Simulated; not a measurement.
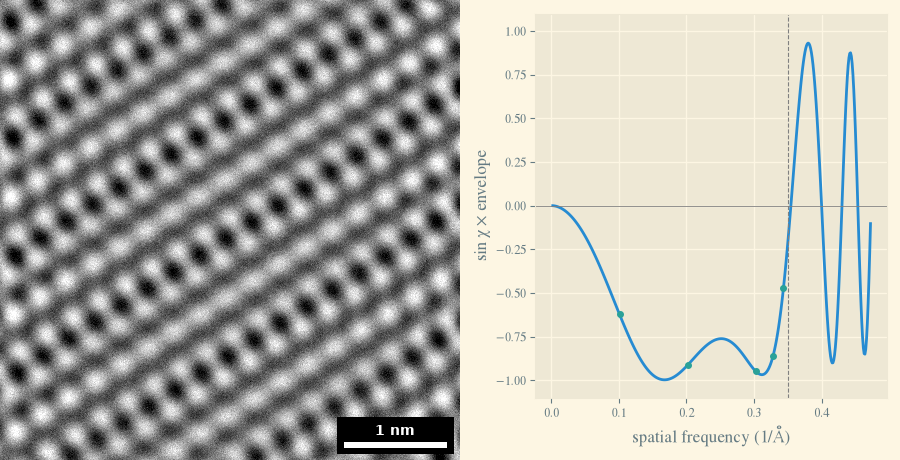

Phase-contrast TEM-like image of Ga4BiAs3 (P4/mmm, No. 123) along [110]. Simulated in the weak-phase-object approximation with neutral-atom potentials: 80 kV, Cs = 0.50 mm, defocus −548 Å (negative is underfocus), defocus spread 20 Å, aperture 0.35 1/Å. Shot noise was added. Structure used: the end point of a relaxation with the program, DFT PBE, scalar-relativistic, plane waves, PAW; the starting structure was generated, so it need not be a known form of this composition.

The plot gives the contrast transfer function, the aperture (dashed) and the crystal's spatial frequencies that carry visible contrast (dots).

Question: What point resolution do these settings give, and which lattice spacings pass?

Answer: About 2.9 Å (0.66 |Cs|^(1/4) λ^(3/4) with λ = 0.0418 Å). The spacings that carry visible contrast are {001} at 9.91 Å, {002} at 4.96 Å, {003} at 3.30 Å, {110} at 3.05 Å, {111} at 2.91 Å. Columns 1.50 Å apart are closer than that and merge.

Question: Do the atom columns appear dark or bright, and why?

Answer: Dark. With positive Cs and underfocus sin χ is negative over the pass band, so the strongest columns (Bi) come out darker than the background.

Run time: the PBE cell relaxation behind this (8 atoms in its input) needed 2.3 min on one thread of Intel Xeon 6975P-C (Granite Rapids), with a peak memory of 0.9 GiB. Launch command: `dft run input.yaml --threads 1 --pin off --max-ram 2560MiB --backend cpu --events-out ev --progress --plain --runs-dir out`. The host was shared with other jobs. The program was a development build.
